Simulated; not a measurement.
# CdPdF6: what the fields show

```
Cd Pd F
1.0
     3.43797    0.00000    0.00000
     0.00000    3.43797    0.00000
     0.00000    0.00000    6.95016
Cd Pd F
1 1 6
Cartesian
  0.0000 0.0000 3.4751
  0.0000 0.0000 0.0000
  1.7190 1.7190 0.0000
  1.7190 1.7190 3.4751
  1.7190 0.0000 1.5033
  1.7190 0.0000 5.4468
  0.0000 1.7190 1.5033
  0.0000 1.7190 5.4468
```

Space group P4/mmm; a structure from a database of computed crystals, not necessarily the ambient phase; started from the TiAlNi6-123 prototype, which need not be the ambient phase.

These are results of an electronic-structure code, DFT, r2SCAN+rVV10, plane waves, PAW, not measurements.

In a PAW calculation such maps are meaningful between the atoms, not at the nuclei.

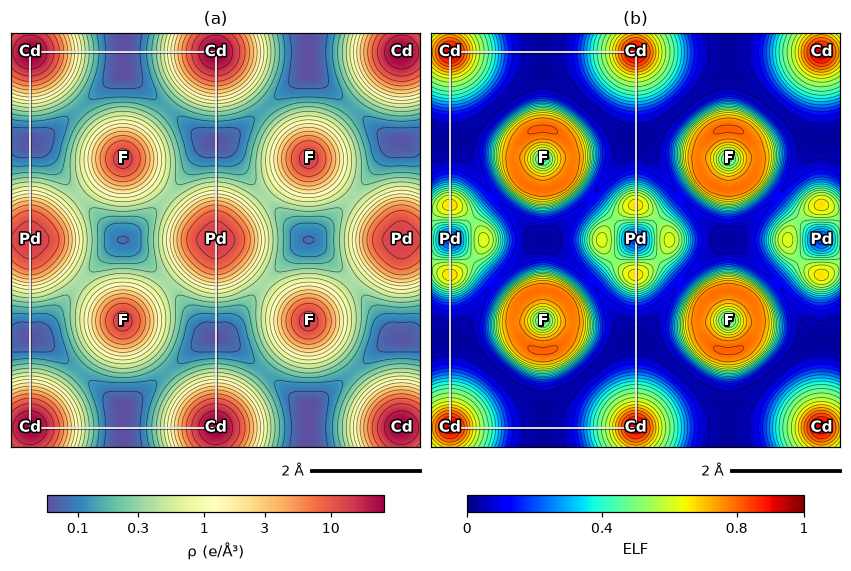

Figure 1. (a) valence charge density (pseudo); (b) electron localisation function on the (100) plane of the conventional cell.

**Read the bonding off the picture.**

The section cuts through Cd, Pd and F sites. Pd–F (2.28 Å): the density is about 0.38 e/Å³ at the midpoint; the ELF peaks at about 0.80 in the valence shell of F, 0.6 Å from its nucleus, and drops to about 0.10 between the two atoms (no shared electron pair shows on this line). Between the atoms the lowest density in this plane is 0.06 e/Å³. The features right at Cd and Pd lie inside the PAW spheres, where the map follows smoothed inner orbitals and isn't to be read closely.

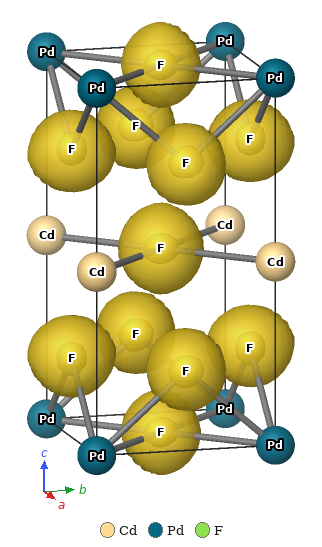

Figure 2. Isosurface of the ELF at 0.7 (yellow), seen slightly off an axis. Core shells and regions of very low density are left out. Sticks mark near contacts.

**Describe the localisation domains.**

At this value the surface marks out six regions wrapped around F (the valence shell of each), counted in one cell of 8 atoms. Regions shared between cells count once. Profiles from the grid: Cd–F (2.43 Å): the ELF is about 0.05 at the midpoint; no localised pair shows between them.

The r2SCAN+rVV10 single point behind this (8 atoms in its input) took 22 s on 4 threads of Arm Neoverse N1, with a peak memory of 0.74 GiB. Launch command: `dft run input.yaml --threads 4 --pin off --max-ram 4608MiB --backend cpu --events-out ev --progress --plain --runs-dir out`. The host was shared, so the time is rough. The program was a development build.
